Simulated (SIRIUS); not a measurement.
# Ge (I4/mmm) in SIRIUS: reference runs

Aim: a first look at Ge with PBE, on the cell as given.

Program: SIRIUS 7.10.0. These are calculated values, not measurements. Logs are shortened: lines on timing, memory, paths and dates and some standing lists are left out, and cuts for length are marked. The log counts tension as positive stress, the text compression.

## Step 1: The structure

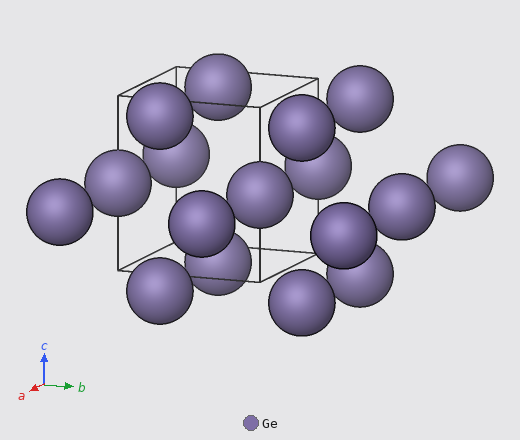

The structure, seen slightly off an axis (germanium purple).

The cell was built by a generator and needn't be a form met in nature.

## Step 2: Single point, PBE

Contents of sirius.json:

```json
{
  "control": {
    "processing_unit": "cpu",
    "verbosity": 2,
    "num_bands_to_print": 14,
    "print_forces": true,
    "print_stress": true
  },
  "parameters": {
    "electronic_structure_method": "pseudopotential",
    "xc_functionals": ["XC_GGA_X_PBE", "XC_GGA_C_PBE"],
    "gk_cutoff": 8.9,
    "pw_cutoff": 17.8,
    "ngridk": [12, 12, 12],
    "shiftk": [0, 0, 0],
    "smearing": "fermi_dirac",
    "smearing_width": 0.0018374661,
    "num_bands": 14,
    "num_mag_dims": 0,
    "num_dft_iter": 100,
    "energy_tol": 1e-08,
    "density_tol": 1e-06
  },
  "iterative_solver": {
    "type": "davidson",
    "min_tolerance": 1e-09,
    "tolerance_scale": [0.1, 0.25]
  },
  "mixer": {
    "type": "anderson",
    "beta": 0.7,
    "max_history": 8
  },
  "settings": {
    "tol_ne": 1e-10,
    "pseudo_grid_cutoff": 6.5
  },
  "unit_cell": {
    "lattice_vectors": [
      [-3.039473293371, 3.039473293371, 3.539797182126],
      [3.039473293371, -3.039473293371, 3.539797182126],
      [3.039473293371, 3.039473293371, -3.539797182126]
    ],
    "atom_coordinate_units": "lattice",
    "atom_types": ["Ge"],
    "atom_files": {
      "Ge": "Ge.json"
    },
    "atoms": {
      "Ge": [
        [0.5, 0.5, 0.0]
      ]
    }
  }
}
```

Potentials or basis: PseudoDojo 0.4.1 PBE standard (scalar relativistic).

Run with:

```
> upf_to_json Ge.upf
> OMP_NUM_THREADS=1 sirius.scf --input=sirius.json --output=out.json --task=0
```

The program printed:

```text
[info] SIRIUS version : 7.10.0
[info] number of MPI ranks           : 1
[info] MPI grid                      : 1 1
[info] maximum number of OMP threads : 1
[fft] FFT context for density and potential
[fft] =====================================
[fft]   comm size                             : 1
[fft]   plane wave cutoff                     : 17.8
[fft]   grid size                             : 36 36 36   total : 46656
[fft]   grid limits                           : -17 18   -17 18   -17 18
[fft]   number of G-vectors within the cutoff : 6223
[fft]   local number of G-vectors             : 6223
[fft]   number of G-shells                    : 933
[fft] FFT context for coarse grid
[fft] =====================================
[fft]   comm size                             : 1
[fft]   plane wave cutoff                     : 17.8
[fft]   grid size                             : 36 36 36   total : 46656
[fft]   grid limits                           : -17 18   -17 18   -17 18
[fft]   number of G-vectors within the cutoff : 6223
[fft]   local number of G-vectors             : 6223
[fft]   number of G-shells                    : 933
[unit cell] lattice vectors
[unit cell]   a1 :      -3.0394732934      3.0394732934      3.5397971821
[unit cell]   a2 :       3.0394732934     -3.0394732934      3.5397971821
[unit cell]   a3 :       3.0394732934      3.0394732934     -3.5397971821
[unit cell] reciprocal lattice vectors
[unit cell]   b1 :       0.0000000000      1.0335977159      0.8875063999
[unit cell]   b2 :       1.0335977159      0.0000000000      0.8875063999
[unit cell]   b3 :       1.0335977159      1.0335977159      0.0000000000
[unit cell] unit cell volume :       130.80821943 [a.u.^3]
[unit cell] 1/sqrt(omega)    :         0.08743443
[unit cell] MT volume        :         0.00000000 ( 0.00%)
[unit cell] IT volume        :       130.80821943 (100.00%)
[unit cell] number of atom types : 1
[unit cell] type id : 0 symbol : Ge mt_radius :  15.590000 num_atoms : 1
[unit cell] total number of atoms : 1
[unit cell] number of symmetry classes : 1
[unit cell] number of PAW atoms : 0
[unit cell] atom id  type id  class id             position                      vector_field
[unit cell] ------------------------------------------------------------------------------------------
[unit cell]      0        0        0      0.50000   0.50000   0.00000      0.00000   0.00000   0.00000
[unit cell] atom id         position (Cartesian, a.u.)
[unit cell] ---------------------------------------------
[unit cell]      0       0.000000    0.000000    3.539797
[unit cell] class id : 0 atom id : 0
[unit cell] minimum bond length:     5.568389
[unit cell] total number of pseudo wave-functions: 9
[sym] space group number   : 139
[sym] international symbol : I4/mmm
[sym] Hall symbol          : -I 4 2
[sym] space group transformation matrix :
[sym]  -0.5000  0.5000  0.5000
[sym]   0.5000 -0.5000  0.5000
[sym]   0.5000  0.5000 -0.5000
[sym] space group origin shift :
[sym]   0.0000  0.0000  0.0000
[sym] number of space group operations  : 16
[sym] number of magnetic group operations : 16
[sym] metric tensor error: 0.0000e+00
[sym] rotation matrix error: 3.3307e-16
[sym] symmetry operations
[... list of symmetry operations ...]
[atom type] label          : Ge
[atom type] --------------------------------------------------------------------------------
[atom type] symbol         : Ge
[atom type] name           :
[atom type] zn             : 14
[atom type] mass           : 0
[atom type] mt_radius      : 15.59
[atom type] num_mt_points  : 1560
[atom type] grid_origin    : 0
[atom type] grid_name      : external
[... 172 lines left out ...]
[find] band gap (eV)                  :       0.00000000
[find] Efermi                         :       0.43846334
[find] iteration : 3, RMS : 1.256870884121e-05, energy difference : -2.051542011827e-06
[find] Hartree energy of density residual : 9.798094393765e-10
[find] | SCF iteration   4 out of 100|
[diagonalize] iterative solver tolerance (occupied, empty): 1.25687e-06 1.25687e-06
[... 19 lines left out ...]
[find] Total energy                   :     -89.30909542 (Ha),    -178.61819084 (Ry)
[find] Free energy (E-TS)             :     -89.30923995 (Ha),    -178.61847990 (Ry)
[find] band gap (eV)                  :       0.00000000
[find] Efermi                         :       0.43847267
[find] iteration : 6, RMS : 1.509024291466e-07, energy difference : -3.369109435880e-09
[find] Hartree energy of density residual : 9.789415101423e-14
[find] | SCF iteration   7 out of 100|
[diagonalize] iterative solver tolerance (occupied, empty): 1.50902e-08 1.50902e-08
[diagonalize] average number of iterations: 2.74233
[find] Total energy                   :     -89.30909542 (Ha),    -178.61819084 (Ry)
[find] Free energy (E-TS)             :     -89.30923995 (Ha),    -178.61847990 (Ry)
[find] band gap (eV)                  :       0.00000000
[find] Efermi                         :       0.43847293
[find] iteration : 7, RMS : 3.368863955723e-08, energy difference : 4.266240694051e-10
[find] Hartree energy of density residual : 1.539134806294e-14
[find] bands are converged : true
[find] iterative solver converged : false
[find] +------------------------------+
[find] | SCF iteration   8 out of 100|
[find] +------------------------------+
[diagonalize] iterative solver tolerance (occupied, empty): 3.36886e-09 3.36886e-09
[diagonalize] average number of iterations: 2.86503
[diagonalize] Lowest band energies
[diagonalize] ik:    0   -0.474941   -0.474941   -0.474242   -0.473013   -0.471738   -0.040566    0.751245    0.762215    0.762215    0.943068    0.943068    0.994062    1.053528    1.065242
[diagonalize] ik:    1   -0.474844   -0.474836   -0.474138   -0.473023   -0.471791   -0.034228    0.701363    0.744327    0.752284    0.923974    0.952857    0.982357    1.034142    1.043293
[diagonalize] ik:    2   -0.474831   -0.474617   -0.473569   -0.473042   -0.471916   -0.015228    0.595069    0.708648    0.741354    0.890919    0.926330    0.991646    1.025511    1.071692
[diagonalize] ik:    3   -0.475005   -0.474435   -0.473036   -0.472605   -0.472010    0.016314    0.484087    0.673793    0.728129    0.861885    0.885602    0.974544    1.067471    1.156474
[diagonalize] ik:    4   -0.475212   -0.474427   -0.473008   -0.471970   -0.471602    0.059860    0.380769    0.646571    0.716337    0.836898    0.854037    0.977048    1.118543    1.174373
[diagonalize] ...
[diagonalize] ik:  158   -0.475477   -0.474801   -0.471604   -0.470941   -0.470767    0.278722    0.362672    0.409248    0.478694    0.624875    0.740713    1.261250    1.274239    1.281906
[diagonalize] ik:  159   -0.475671   -0.475024   -0.471439   -0.470885   -0.470454    0.296614    0.354942    0.431037    0.453346    0.640698    0.675979    1.271167    1.286067    1.429413
[diagonalize] ik:  160   -0.475756   -0.475025   -0.471438   -0.470681   -0.470602    0.269620    0.375342    0.448557    0.470396    0.619054    0.664241    1.284844    1.314822    1.411416
[diagonalize] ik:  161   -0.475733   -0.474876   -0.471468   -0.470811   -0.470811    0.220302    0.427607    0.475076    0.475076    0.635801    0.639442    1.309371    1.309371    1.311941
[diagonalize] ik:  162   -0.475933   -0.475201   -0.471270   -0.470480   -0.470480    0.305438    0.347199    0.463898    0.463898    0.600594    0.629246    1.419550    1.421515    1.441155
[find] Charges and magnetic moments
[find] --------------------------------------------------------------------------------
[find] total charge          : 14.000000
[find] Energy
[find] --------------------------------------------------------------------------------
[find] valence_eval_sum               :      -3.76823954
[find] <rho|V^{XC}>                   :     -14.53262622
[find] <rho|E^{XC}>                   :     -21.80517279
[find] <mag|B^{XC}>                   :       0.00000000
[find] <rho|V^{H}>                    :      45.02687296
[find] one-electron contribution      :     -34.26248628 (Ha),     -68.52497255 (Ry)
[find] hartree contribution           :      22.51343648
[find] xc contribution                :     -21.80517279
[find] ewald contribution             :     -55.75487461
[find] PAW contribution               :       0.00000000
[find] smearing (-TS)                 :      -0.00014453
[find] SCF correction                 :       0.00000177
[find] Total energy                   :     -89.30909542 (Ha),    -178.61819084 (Ry)
[find] Free energy (E-TS)             :     -89.30923995 (Ha),    -178.61847990 (Ry)
[find] band gap (eV)                  :       0.00000000
[find] Efermi                         :       0.43847296
[find] iteration : 8, RMS : 1.481503415793e-08, energy difference : -7.588596417918e-12
[find] Hartree energy of density residual : 9.083008385902e-15
[find] bands are converged : false
[find] iterative solver converged : true
[find] converged after 9 SCF iterations!
[find] Charges and magnetic moments
[find] --------------------------------------------------------------------------------
[find] total charge          : 14.000000
[find] Energy
[find] --------------------------------------------------------------------------------
[find] valence_eval_sum               :      -3.76823954
[find] <rho|V^{XC}>                   :     -14.53262622
[find] <rho|E^{XC}>                   :     -21.80517279
[find] <mag|B^{XC}>                   :       0.00000000
[find] <rho|V^{H}>                    :      45.02687296
[find] one-electron contribution      :     -34.26248628 (Ha),     -68.52497255 (Ry)
[find] hartree contribution           :      22.51343648
[find] xc contribution                :     -21.80517279
[find] ewald contribution             :     -55.75487461
[find] PAW contribution               :       0.00000000
[find] smearing (-TS)                 :      -0.00014453
[find] SCF correction                 :       0.00000177
[find] Total energy                   :     -89.30909542 (Ha),    -178.61819084 (Ry)
[find] Free energy (E-TS)             :     -89.30923995 (Ha),    -178.61847990 (Ry)
[find] band gap (eV)                  :       0.00000000
[find] Efermi                         :       0.43847296
[ground_state] === stress tensor components [kbar] ===
[ground_state] === stress_kin ===
[ground_state] -100510.984873    0.000000   -0.000000
[ground_state]     0.000000-100510.984873    0.000000
[ground_state]    -0.000000    0.000000-100528.029342
[ground_state] === stress_har ===
[ground_state] -16910.454165    0.000000   -0.000000
[ground_state]     0.000000-16910.454165    0.000000
[ground_state]    -0.000000    0.000000-16815.671348
[ground_state] === stress_ewald ===
[ground_state] 41761.751453   -0.000000    0.000000
[ground_state]    -0.00000041761.751453   -0.000000
[ground_state]     0.000000   -0.00000041878.771996
[ground_state] === stress_vloc ===
[ground_state] -14187.389178    0.000000   -0.000000
[ground_state]     0.000000-14187.389178    0.000000
[ground_state]    -0.000000    0.000000-14362.597742
[ground_state] === stress_xc ===
[ground_state] -15744.840907    0.000000   -0.000000
[ground_state]     0.000000-15744.840907    0.000000
[ground_state]    -0.000000    0.000000-15745.874378
[ground_state] === stress_core ===
[ground_state] 27301.616080   -0.000000    0.000000
[ground_state]    -0.00000027301.616080   -0.000000
[ground_state]     0.000000   -0.00000027301.201584
[ground_state] === stress_nonloc ===
[ground_state] 78285.869702   -0.000000    0.000000
[ground_state]    -0.00000078285.869702   -0.000000
[ground_state]     0.000000   -0.00000078260.971219
[ground_state] === stress_us_nl ===
[ground_state] 78285.869702   -0.000000    0.000000
[ground_state]    -0.00000078285.869702   -0.000000
[ground_state]     0.000000   -0.00000078260.971219
[ground_state] === stress_total ===
[ground_state]    -4.431887   -0.000000    0.000000
[ground_state]    -0.000000   -4.431887    0.000000
[ground_state]     0.000000    0.000000  -11.228009
[ground_state] ==== total Forces in Ha/bohr =====
[ground_state] atom:    0, force:       0.0000000      0.0000000      0.0000000
[... 8 lines left out ...]
[ground_state] ==== Ewald forces from ions =====
[ground_state] atom:    0, force:       0.0000000      0.0000000      0.0000000
[~DFT_ground_state] local op. applied: 49297
[~DFT_ground_state] evp. work count: 14152.9
[~DFT_ground_state] number of iterative solver steps: 4724
```

Wall time 48 s (1 thread of Arm Neoverse V2, shared host); peak memory 0.47 GiB.

What came out:

| Quantity | Value |
| --- | --- |
| Free energy | -2430.2282 eV |
| Pressure | 0.7 GPa |
| Band gap on the k mesh | none (metal or under the smearing width) |

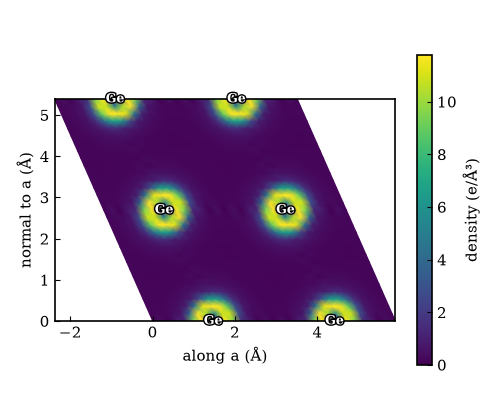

Electron density as the program wrote it (valence pseudo-density with augmentation) in the ac plane at y = 0.500 (fractional), which holds Ge.
